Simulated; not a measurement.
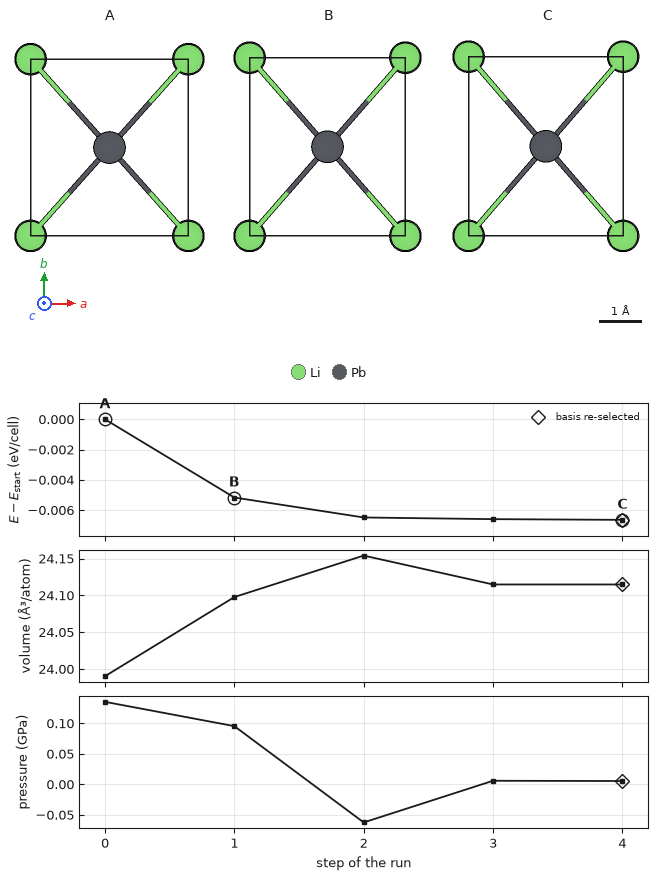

Frames of a relaxation of solid LiPb (a generated structure, set up in Pmmn), marked on the history of the run. A ball-and-stick model of the cell of the calculation, seen along the c axis.

Method: DFT PBE, scalar-relativistic, plane waves, PAW. (plane-wave cutoff 420 eV; k-point mesh 12 × 12 × 8; occupations gaussian; smearing width 0.1 eV; no spin polarisation; cell and atoms relaxed; force threshold 0.01 eV/Å; at most 80 steps)

Q: Describe the path.

A: The largest moves relative to the cell, 0.007 Å, are those of Li atoms. By element the largest moves are Li 0.007 Å, Pb 0.002 Å. The volume changes by +0.5 %, with a 3.806 → 3.727 Å (−2.1 %), b 4.263 → 4.323 Å (+1.4 %), c 5.914 → 5.986 Å (+1.2 %). Some distances before and after: Li–Pb 2.990 → 3.031 Å, Li–Pb 2.925 → 2.956 Å, Li–Pb 3.130 → 3.137 Å, Pb–Pb 3.331 → 3.337 Å. The space group stays Pmmn (No. 59). Over 3 accepted moves (4 points after the start) the energy falls by 6.6 meV per cell of the calculation. The largest force component goes from 0.022 to 0.0045 eV/Å. The pressure goes from 0.14 to 0.01 GPa. At 1 point the geometry stayed and the basis and grid were re-selected for the new cell (energy shift of less than 0.05 meV per cell of the calculation at most each time). Cost: 2.1 min on 1 thread of Arm Neoverse V2, on a shared host, peak memory 0.65 GiB. Energy changes below include the shifts from bases selected anew. From step 0 to 1: Li atoms move most (0.02 Å), volume +0.4 %, energy −5.2 meV per cell of the calculation. From step 1 to 4: energy −1.5 meV per cell of the calculation.

```json
{"step": "0", "E − E(0), meV/atom": "0.00", "largest force component, eV/Å": "0.0224", "pressure, GPa": "0.14", "volume, Å³/atom": "23.990", "note": ""}
{"step": "1", "E − E(0), meV/atom": "-1.29", "largest force component, eV/Å": "0.0478", "pressure, GPa": "0.10", "volume, Å³/atom": "24.098", "note": ""}
{"step": "2", "E − E(0), meV/atom": "-1.62", "largest force component, eV/Å": "0.0111", "pressure, GPa": "-0.06", "volume, Å³/atom": "24.154", "note": ""}
{"step": "3", "E − E(0), meV/atom": "-1.65", "largest force component, eV/Å": "0.0045", "pressure, GPa": "0.01", "volume, Å³/atom": "24.115", "note": ""}
{"step": "4", "E − E(0), meV/atom": "-1.66", "largest force component, eV/Å": "0.0045", "pressure, GPa": "0.01", "volume, Å³/atom": "24.115", "note": "same geometry, new basis"}
```
